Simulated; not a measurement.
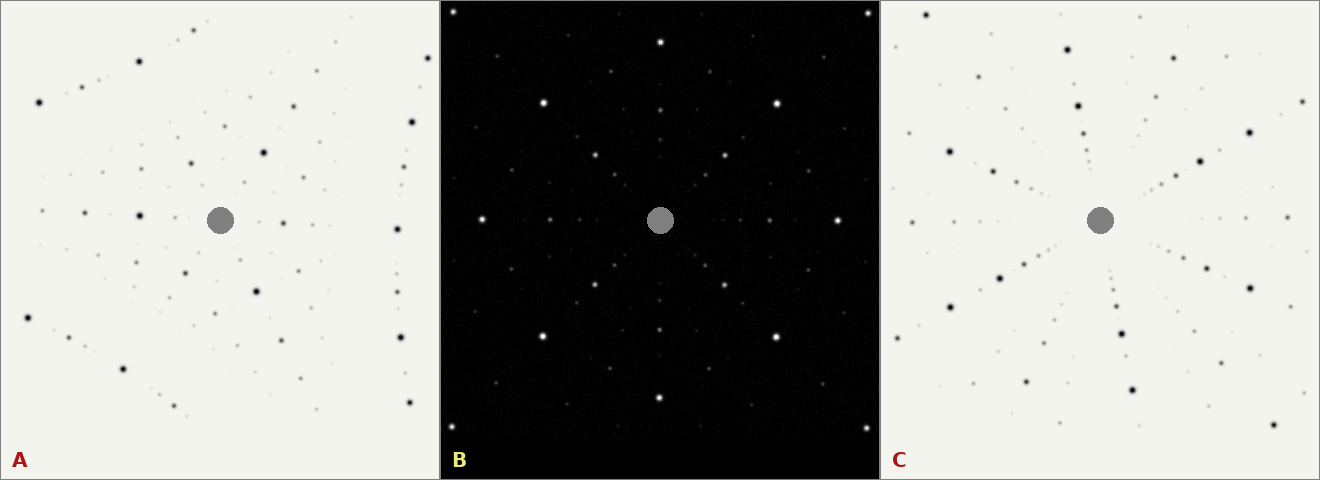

Simulated back-reflection Laue patterns (white X-rays, 0.45 to 2.2 Å, flat plate covering ±45° about the beam, kinematic intensities, seen from the source). Crystal: Cu, space group Im-3m (No. 229), a = 2.88 Å. Structure: the geometry relaxed with DFT, PBE, plane waves (420 eV) with PAW, scalar-relativistic; the starting structure was generated, so it need not be a known form of this composition.

```csv
atom,site,symmetry,x,y,z
Cu,2a,m-3m,0.0000,0.0000,0.0000
```

Q: The directions [001], [110], [111] point towards the source, in some order. Which is which?

A: A: [111], symmetry 3m (a threefold axis with three mirror lines). B: [001], symmetry 4mm (a fourfold axis with mirror lines). C: [110], symmetry 2mm (a twofold axis with two mirror lines). The Laue class is m-3m.

Cost: the PBE relaxation behind this needed 8.3 s on one thread (processor not recorded). The program was a development build.
